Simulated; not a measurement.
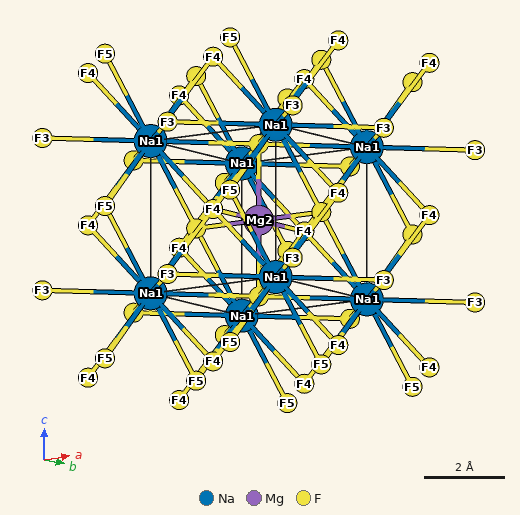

The starting point is a crystal of NaMgF$_{3}$ (built on the cubic perovskite type) at its r2SCAN-relaxed geometry. A ball-and-stick model of the cell of the calculation, seen from a free direction.

These are results of an electronic-structure code, DFT, HSE06, plane waves, PAW, not measurements. (plane-wave cutoff 420 eV; k-point mesh 4 × 4 × 4; occupations fixed; no spin polarisation)

Change: The cell is strained by +2.0 % along a and none across it (volume +2.0 %). The atoms were relaxed with r2SCAN under that strain, and this is a single point on that geometry.

The input:
```yaml
crystal:
  lattice:
    - [3.9646213022, 0.0, 0.0]
    - [0.0, 3.8868836296, 0.0]
    - [0.0, 0.0, 3.8868836296]
  atoms:
    - { symbol: Na, position: [0.0, 0.0, 0.0] }
    - { symbol: Mg, position: [0.5, 0.5, 0.5] }
    - { symbol: F, position: [0.5, 0.5, 0.0] }
    - { symbol: F, position: [0.5, 0.0, 0.5] }
    - { symbol: F, position: [0.0, 0.5, 0.5] }
kpoints:
  mp_grid: { grid: [4, 4, 4] }
  band_path:
    path: [[0.0, 0.0, 0.0], [0.0, 0.5, 0.0], [0.5, 0.5, 0.0], [0.5, 0.5, 0.5]]
    npoints: 1
hamiltonian:
  xc: hse06
scf:
  occupations: { method: fixed }
  n_extra_bands: 5
output:
  forces: true
  stress: true
  eigenvalues: true
```

### Predict the response.

Among the bonded contacts that change: F–Mg 1.943 → 1.943 to 1.982 Å, F–Na 2.748 → 2.748 to 2.776 Å. The space group (tolerance 0.01 Å) goes from Pm-3m (No. 221) to P4/mmm (No. 123). The energy changes by less than 1 meV per atom. Pressure: 1.2 GPa before, −0.3 GPa after. The principal stresses (compression positive) are −1.8 GPa along a and 0.5 GPa across it. All forces vanish by symmetry.

Drawn alike, the variant:

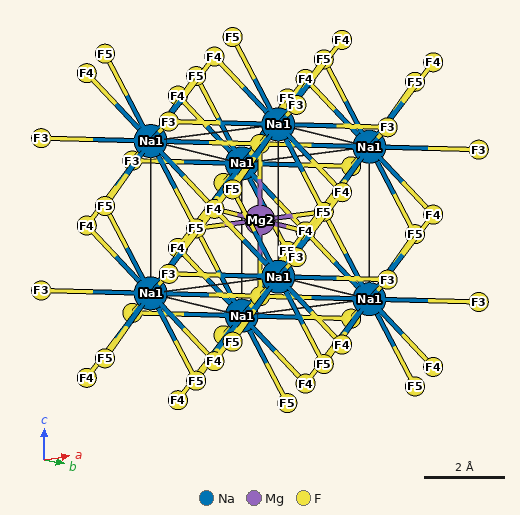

Of two timed runs behind this (HSE06 single point; inputs of 5 atoms), the shorter took 17 s of wall time and the longer 23 s, on 2 threads (processor not recorded). The program was a development build.
